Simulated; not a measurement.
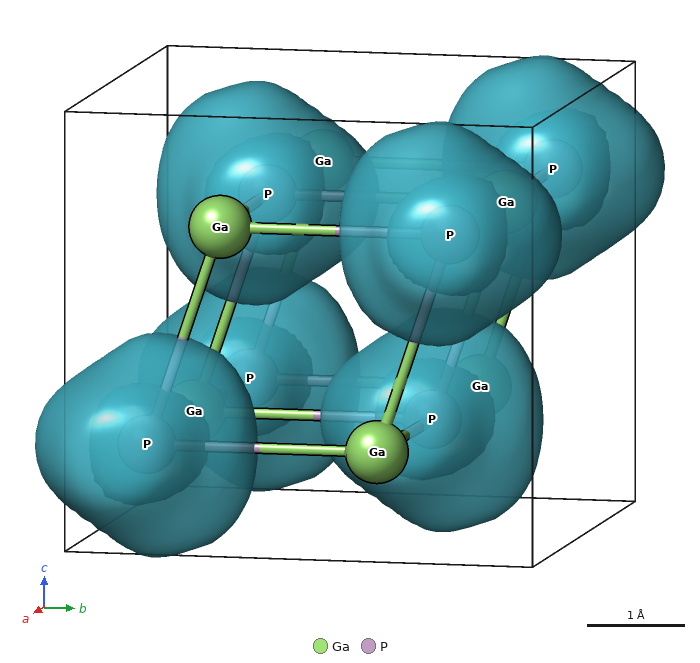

GaP. Isosurface of the electron localisation function at 0.65 (cyan), seen slightly off an axis. Core shells and regions of very low density are left out. Sticks mark near contacts.

Space group Cmcm; a generated structure, not necessarily the stable one; computed pressure about 24 GPa in this cell.

Theory: DFT PBEsol, scalar-relativistic, plane waves, PAW.

Input

```
crystal:
  lattice:
    - [2.35, -2.475, 0.0]
    - [2.35, 2.475, 0.0]
    - [0.0, 0.0, 4.7]
  atoms:
    - { symbol: Ga, position: [0.35, 0.65, 0.25] }
    - { symbol: Ga, position: [0.65, 0.35, 0.75] }
    - { symbol: P, position: [0.84, 0.16, 0.25] }
    - { symbol: P, position: [0.16, 0.84, 0.75] }
scf:
  occupations: { method: gaussian, width: 0.1 }
output:
  forces: true
  stress: true
  eigenvalues: true
  write_density: true
  write_potential: true
  elf: true
  volumetric_format: npy
hamiltonian:
  xc: pbesol
basis:
  ecutwfc: 500
kpoints:
  mp_grid: { grid: [14, 14, 12] }
relax:
  f_tol: 0.005
  max_steps: 60
  cell: { stress_tol: 0.05, p_target: 24 }
```

Launched as:

```sh
dft run input.yaml --threads 4 --pin off --max-ram 10240MiB --backend cpu --events-out ev --progress --plain --runs-dir out
```

Below, planes, directions and counts refer to the conventional cell (a = 4.77 Å, b = 4.97 Å, c = 4.61 Å, α = 90.00°, β = 90.00°, γ = 90.00°).

The fields are those of the relaxed geometry.

### Where are the electrons localised?

The surface consists of four regions on P in which the atom's valence shell and bonds are merged, counted in one cell of 8 atoms. Any copies at cell faces, edges or corners count once. Along the contacts the grid gives the following. Ga–P (2.38 Å): the ELF peaks at about 0.90 in the valence shell of P, 0.8 Å from its nucleus, and is about 0.70 at the midpoint. Ga–P (2.43 Å): the ELF peaks at about 0.85 in the valence shell of P, 0.8 Å from its nucleus, and is about 0.60 at the midpoint.

### Does the calculation make it a metal, or give it a gap?

It has no gap at the Fermi level in this calculation.

Time and hardware: the PBEsol cell relaxation behind this (4 atoms in its input) needed 1.7 min on 4 threads of Intel Xeon at 2.7 GHz, with a peak memory of 0.84 GiB. The host was shared, so the time is rough. The program was a development build.
